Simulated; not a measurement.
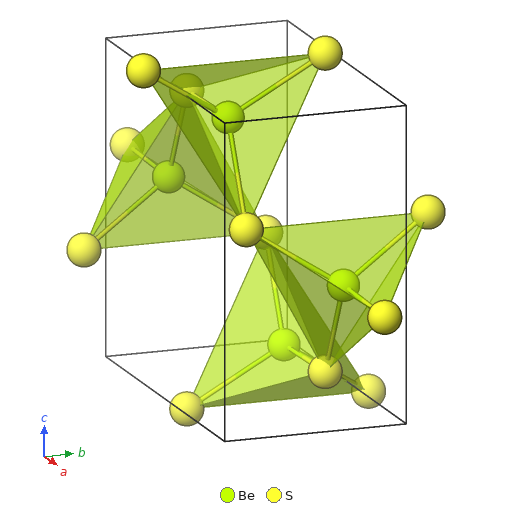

System: BeS, space group Pnma (No. 62) (cell built by us, not taken from a database). The picture shows the cell.

Input file:
```
crystal:
  lattice:
    - [6.2110542408, 0.0, 0.0]
    - [0.0, 3.495161834, 0.0]
    - [0.0, 0.0, 5.9563238308]
  atoms:
    - { symbol: Be, position: [0.8529097032, 0.75, 0.4098994878] }
    - { symbol: Be, position: [0.6470902968, 0.25, 0.9098994878] }
    - { symbol: Be, position: [0.3529097032, 0.75, 0.0901005122] }
    - { symbol: Be, position: [0.1470902968, 0.25, 0.5901005122] }
    - { symbol: S, position: [0.8003040509, 0.25, 0.5980624318] }
    - { symbol: S, position: [0.6996959491, 0.75, 0.0980624318] }
    - { symbol: S, position: [0.3003040509, 0.25, 0.9019375682] }
    - { symbol: S, position: [0.1996959491, 0.75, 0.4019375682] }
basis:
  ecutwfc: 420
kpoints:
  mp_grid: { grid: [4, 6, 4] }
hamiltonian:
  xc: pbe
scf:
  occupations: { method: fixed }
output:
  eigenvalues: true
phonons:
  method: dfpt
  dielectric: true
  rigid_motions: translations
  eigenvectors: true
  qmesh: [1, 2, 1]
  temperatures: { t_max: 1000, t_step: 100 }
  qpath:
    path:
      - [[0.0, 0.0, 0.0], [0.5, 0.0, 0.0], [0.5, 0.5, 0.0], [0.0, 0.5, 0.0], [0.0, 0.0, 0.0], [0.0, 0.0, 0.5], [0.5, 0.0, 0.5], [0.5, 0.5, 0.5], [0.0, 0.5, 0.5], [0.0, 0.0, 0.5]]
      - [[0.5, 0.0, 0.0], [0.5, 0.0, 0.5]]
      - [[0.0, 0.5, 0.0], [0.0, 0.5, 0.5]]
      - [[0.5, 0.5, 0.0], [0.5, 0.5, 0.5]]
    npoints: 8
```

Launched with:
```bash
dft run input.yaml --threads 1 --pin off --max-ram 2560MiB --backend cpu --events-out ev --progress --plain --runs-dir out
```

Calculation: harmonic phonon frequencies at the irreducible points of a q mesh with atoms at rest in the given cell, q in fractions of the reciprocal cell vectors, no long-range term at q = 0, imaginary frequencies are negative, the first points where there are many; plane waves with PAW datasets. Level: PBE, no spin polarisation.

```json
{"setting": "wave cutoff", "value": "420 eV"}
{"setting": "k mesh", "value": "4×6×4"}
{"setting": "occupations", "value": "fixed"}
{"setting": "pressure", "value": "0 GPa"}
{"setting": "phonon method", "value": "linear response"}
{"setting": "q mesh", "value": "1×2×1"}
```

What does the calculation give for the phonon frequencies at several wave vectors (in fractions of the reciprocal vectors of the given cell)?

No frequency is imaginary, so the structure is stable to these displacements at the wave vectors computed. The highest mode among the wave vectors computed lies at 636.0 cm⁻¹, at (0 0 0) (at the zone centre itself the field of polar modes is left out).

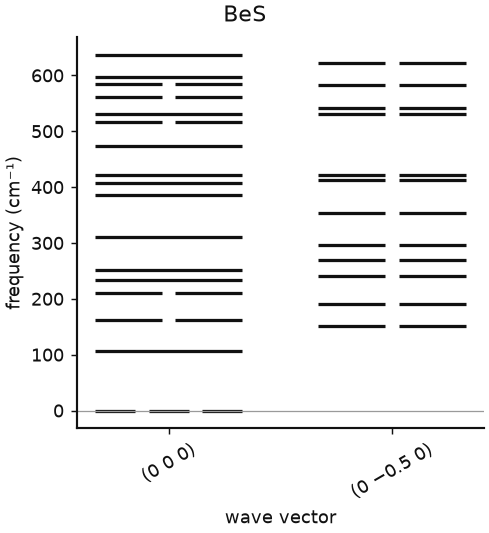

Imaginary frequencies are drawn as negative.

Keep in mind: response not fully shown to be converged on the k mesh.

Cost: the PBE phonon run behind this took 5.1 min on one thread of Arm Neoverse V1, with a peak memory of 1.1 GiB. The host was shared, so the time is rough. The program was a development build.
